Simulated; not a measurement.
# Cu$_{2}$O: a failed or faulty run and its cure

System: Cu$_{2}$O (Fm-3m, 3 atoms in the cell).
Method of run A: DFT, r2SCAN, plane waves, PAW, no spin polarisation.

The structure was built on a prototype by a generator. The run did not end well. The geometry comes from this level: r2SCAN. Text and figures count atoms from 1; the logs count them from 0 in places.

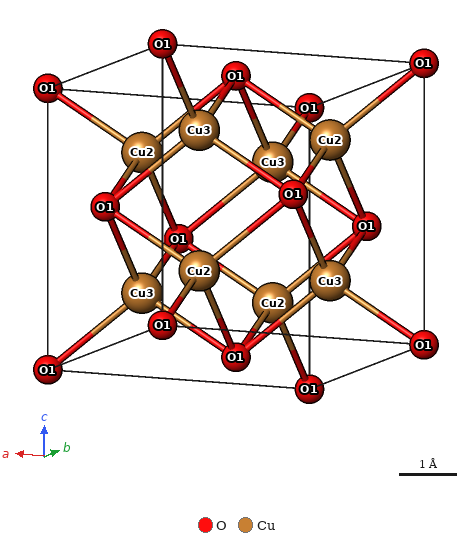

**Figure 1.** The structure as given in the input (ball-and-stick view of the cell 4 times as large as that of the calculation, set on its symmetry axes, seen at an oblique angle; atoms are numbered from 1 in the order of the input).

## Input file, run A
```yaml
crystal:
  lattice:
    - [0.0, 2.5462829316, 2.5462829316]
    - [2.5462829316, 0.0, 2.5462829316]
    - [2.5462829316, 2.5462829316, 0.0]
  atoms:
    - { symbol: O, position: [0.0, 0.0, 0.0] }
    - { symbol: Cu, position: [0.25, 0.25, 0.25] }
    - { symbol: Cu, position: [0.75, 0.75, 0.75] }
kpoints:
  mp_grid: { grid: [6, 6, 6] }
hamiltonian:
  xc: r2scan
scf:
  occupations: { method: fermi_dirac, width: 0.02 }
  n_extra_bands: 4
  max_iter: 2
output:
  forces: true
  stress: true
  eigenvalues: true
```

Command:
```bash
dft run input.yaml --threads 4 --pin off --max-ram 3686MiB --backend cpu --events-out ev --progress --plain --runs-dir out
```

Hardware: 4 threads of an x86-64 CPU, shared host.

## Output, shortened to warnings, some set-up lines, iterations and results (run A)
```
Error: did not converge after 2 iterations: dr2 = 4.10e-1 (threshold 1.00e-7), under the density mixer `msr1`, which `scf.mixing.algorithm: auto` chose by the deck's other keys (type `scf.mixing.algorithm: msr1` to keep it); raise `scf.max_iter`, which need not help a stalled SCF, or adjust the mixing (`scf.mixing`) or, under a smearing, its width (`scf.occupations.width`, in either direction: …
Basis set: ecut = 500 eV, 869 PW (Γ), exchange–correlation on 108×108×108 points (64 copies of the dense FFT grid, shifted against one another)
Symmetry: 48 space group operations
k-points: 16 of 216
Initial density: superposition of atomic densities (neutral atoms: chi_scale 0, normalization atom), corrected by the library's trained network
[...]
SCF iter   1: F=—  HF=-13828.370523 eV  |F-HF|=—  |Δ(HF+E_count)|=         —  Δρ=5.40e-2  dr2=5.51e-1  dr2_τ=1.92e-2  ethr=1.77e-3  ⟨swp⟩=4.1  Hψ=3633  notcnv=0
SCF iter   2: F=—  HF=-13828.408643 eV  |F-HF|=—  |Δ(HF+E_count)|=   3.81e-2  Δρ=4.61e-2  dr2=4.10e-1  dr2_τ=1.30e-2  ethr=1.25e-3  ⟨swp⟩=3.5  Hψ=2705  notcnv=0
Error: did not converge after 2 iterations: dr2 = 4.10e-1 (threshold 1.00e-7), under the density mixer `msr1`, which `scf.mixing.algorithm: auto` chose by the deck's other keys (type `scf.mixing.algorithm: msr1` to keep it); raise `scf.max_iter`, which need not help a stalled SCF, or adjust the …
```

Diagnose this run and give a change of the input that cures it.

Some settings of this run were drawn to be unusual or wrong. The run did not converge. Its last values aren't those of a finished run.

A run of the same system that converges differs from this input as follows (lines with − go, lines with + come):
```diff
-  max_iter: 2
```

## Output, shortened to warnings, some set-up lines, iterations and results (run B)
```
Basis set: ecut = 500 eV, 869 PW (Γ), exchange–correlation on 108×108×108 points (64 copies of the dense FFT grid, shifted against one another)
Symmetry: 48 space group operations
k-points: 16 of 216
Initial density: superposition of atomic densities (neutral atoms: chi_scale 0, normalization atom), corrected by the library's trained network
[...]
SCF iter   1: F=—  HF=-13828.370483 eV  |F-HF|=—  |Δ(HF+E_count)|=         —  Δρ=5.40e-2  dr2=5.50e-1  dr2_τ=1.93e-2  ethr=1.77e-3  ⟨swp⟩=4.9  Hψ=1491  notcnv=0
SCF iter   2: F=—  HF=-13828.408697 eV  |F-HF|=—  |Δ(HF+E_count)|=   3.82e-2  Δρ=4.62e-2  dr2=4.12e-1  dr2_τ=1.30e-2  ethr=1.25e-3  ⟨swp⟩=3.3  Hψ=953  notcnv=0
SCF iter   3: F=—  HF=-13828.308622 eV  |F-HF|=—  |Δ(HF+E_count)|=   1.00e-1  Δρ=2.00e-2  dr2=1.13e-1  dr2_τ=1.49e-3  ethr=9.37e-4  ⟨swp⟩=2.3  Hψ=733  notcnv=0
SCF iter   4: F=—  HF=-13828.305007 eV  |F-HF|=—  |Δ(HF+E_count)|=   3.62e-3  Δρ=1.74e-2  dr2=8.56e-2  dr2_τ=8.77e-4  ethr=2.57e-4  ⟨swp⟩=1.8  Hψ=582  notcnv=0
SCF iter   5: F=—  HF=-13828.290161 eV  |F-HF|=—  |Δ(HF+E_count)|=   1.48e-2  Δρ=8.37e-3  dr2=1.28e-2  dr2_τ=2.24e-4  ethr=1.94e-4  ⟨swp⟩=2.0  Hψ=515  notcnv=0
SCF iter   6: F=—  HF=-13828.288471 eV  |F-HF|=—  |Δ(HF+E_count)|=   1.69e-3  Δρ=1.31e-3  dr2=6.15e-4  dr2_τ=3.78e-5  ethr=2.90e-5  ⟨swp⟩=2.0  Hψ=704  notcnv=0
SCF iter   7: F=—  HF=-13828.288358 eV  |F-HF|=—  |Δ(HF+E_count)|=   1.12e-4  Δρ=1.15e-4  dr2=2.77e-6  dr2_τ=1.24e-7  ethr=1.40e-6  ⟨swp⟩=1.8  Hψ=575  notcnv=0
SCF iter   8: F=—  HF=-13828.288344 eV  |F-HF|=—  |Δ(HF+E_count)|=   1.40e-5  Δρ=3.38e-5  dr2=3.37e-7  dr2_τ=2.32e-8  ethr=6.31e-9  ⟨swp⟩=2.1  Hψ=642  notcnv=0
SCF iter   9: F=-13828.288344 eV  HF=-13828.288344 eV  |F-HF|=3.00e-10  |Δ(HF+E_count)|=   6.68e-9  Δρ=1.74e-6  dr2=5.29e-10  dr2_τ=3.14e-11  ethr=2.27e-10  ⟨swp⟩=5.0  …
SCF 1 converged in 9 iterations: F = -13828.288344 eV  dr2 = 5.29e-10
SCF converged after 9 iterations
Free energy (F): -13828.288344 eV
Harris-Foulkes:  -13828.288344 eV  (|F-HF|=3.00e-10)
Internal energy: -13828.283620 eV  (E = F + TS)
E sigma→0 (E₀):  -13828.285982 eV
Entropy (-TS):   -0.004725 eV (-1.575 meV/atom)
Fermi energy:    13.151539 eV
--- Per-component energies (eV) ---
  E_band       = -836.827553
  E_kinetic    = 774.958877
  E_local      = -9213.899702  (includes V_loc(G=0)·N_el)
  E_nonlocal   = 871.854575
  E_hartree    = 4061.813535
  E_xc         = -236.050658
  E_vxc        = -346.373276  (∫ρ·V_xc dr)
  E_paw        = -3543.592776  (= ΣΔE_a)
  E_vpaw       = -1070.309459  (= ΣTr[D̂ρ^β])
  E_aug_tail   = 0.001219  (compensation charges beyond the density's cutoff)
  E_vtau       = 23.314989  (kinetic-family band-sum trace: ∫τ·v_τ [+ j·A + Jᵃ·Aᵃ] dr)
  E_ewald      = -6542.734533
  E_core_change = -0.634157  (= ΣΔE_core)
  E_smearing   = -0.004725  (= −TS)
  E_closure    = -0.000000  (closes the sum)
  Σ components = -13828.288344   (vs F -13828.288344, Δ=0.00e0)
--- Forces (eV/Å), atoms counted from 1 ---
  atom   1  O     -0.00000000     0.00000000    -0.00000000
  atom   2  Cu     0.00000000     0.00000000     0.00000000
  atom   3  Cu     0.00000000     0.00000000    -0.00000000
  max |Σ_I F_I| component: 1.16e-18 eV/Å
--- Stress (GPa, compression-positive) ---
       -0.134420       0.000000      -0.000000
       -0.000000      -0.134420      -0.000000
        0.000000      -0.000000      -0.134420
  P = ⅓ Tr σ = -0.1344 GPa (-1.344 kbar)
```

## The two runs side by side

```csv
quantity,run A,run B
outcome,not converged,converged
free energy per atom (eV),–,−4609.4294
gap on the mesh (eV),–,0.00
pressure (GPa),–,−0.13
volume per atom (Å³),–,11.01
largest force (eV/Å),–,0.000
SCF iterations,–,9
irreducible k-points,–,16
plane waves at Γ,–,869
wall time (shared host),0.55 s,0.83 s
```

Notes on run B: The run has no spin polarisation, so a magnetic state may lie lower.
